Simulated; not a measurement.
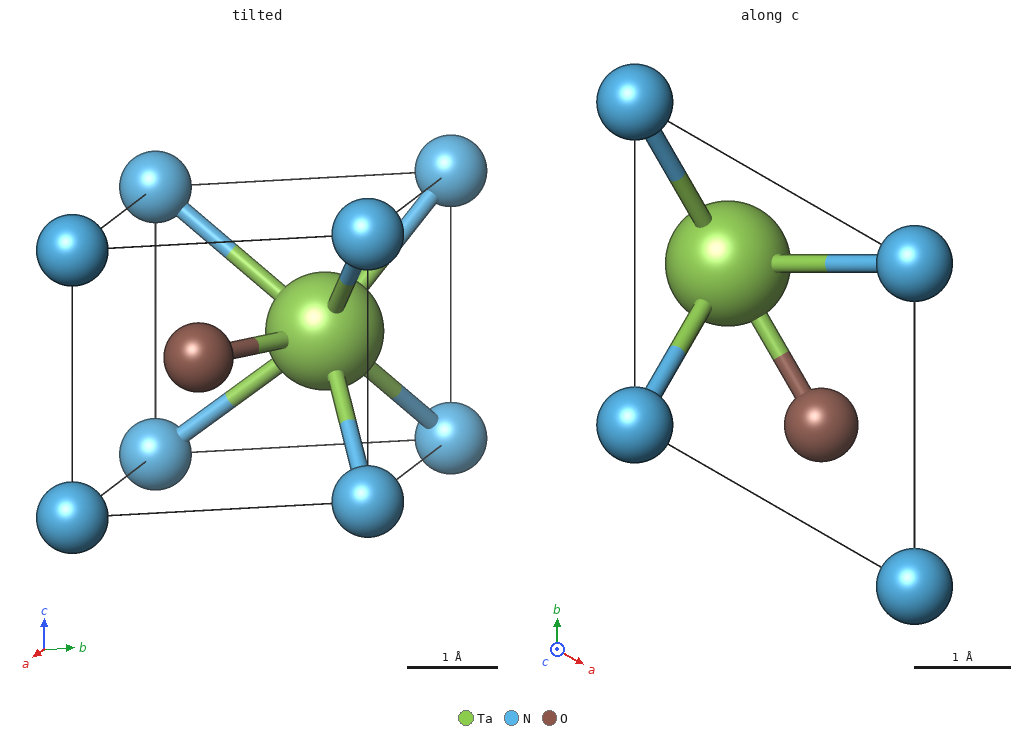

The image is a ball-and-stick drawing of a crystal, viewed slightly off an axis and along the c axis. The parallelepiped is the conventional unit cell. Cell: a = 3.39 Å, b = 3.39 Å, c = 3.04 Å, α = 90.00°, β = 90.00°, γ = 120.00°.

Origin of the cell: a structure type filled with these elements by a generator (whether the compound takes this form wasn't checked). Earlier steps of the study may have refined or changed the cell and positions. It was run through an electronic-structure code as a DFT input.

**Give a description of the structure.**

The solid is TaNO. Its lattice is primitive hexagonal, its space group P-6m2 (No. 187). With Z = 1, the cell contains 1 Ta, 1 N, 1 O. About every Ta there are six N, three O and two Ta (about 2.5 Å to N, 2.0 Å to O, 3.0 Å to Ta). The N atoms are each bonded to six Ta in a distorted trigonal prismatic arrangement at about 2.5 Å. About every O there are three Ta in a trigonal planar arrangement at about 2.0 Å. Some metal-metal contacts may not be counted. The bonds build a three-dimensional framework.

Computational set-up: unnamed code, DFT PBE, scalar-relativistic, plane waves, PAW, an energy cutoff of 420 eV, k-points on an 18×18×16 grid, Gaussian smearing of 0.1 eV, no spin polarisation.

**Classify it as metallic or gapped, with the value.**

No gap: in this calculation bands cross the Fermi level.

**What net charge does each kind of atom have (Bader)?**

Ta +2.52 e; N -1.36 e; O -1.15 e.

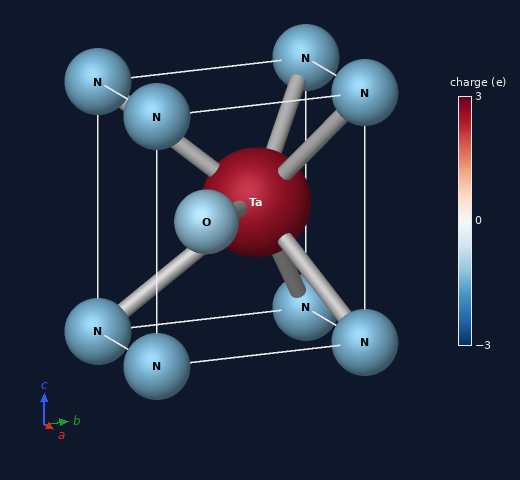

The atoms coloured by those charges. The run's cell of 3 atoms is drawn.

**Is the structure relaxed at this level of theory?**

Yes. All forces vanish to within 0.01 eV/Å. The pressure is 0.0 GPa, close to zero.

Cost: the PBE single point behind this (3 atoms in its input) took 74 s of wall time on one thread of Intel Xeon at 2.7 GHz, with a peak memory of 0.51 GiB. Launch command: `dft run input.yaml --threads 1 --pin off --max-ram 2560MiB --backend cpu --events-out ev --progress --plain --runs-dir out`. The host was shared with other jobs. The program was a development build.
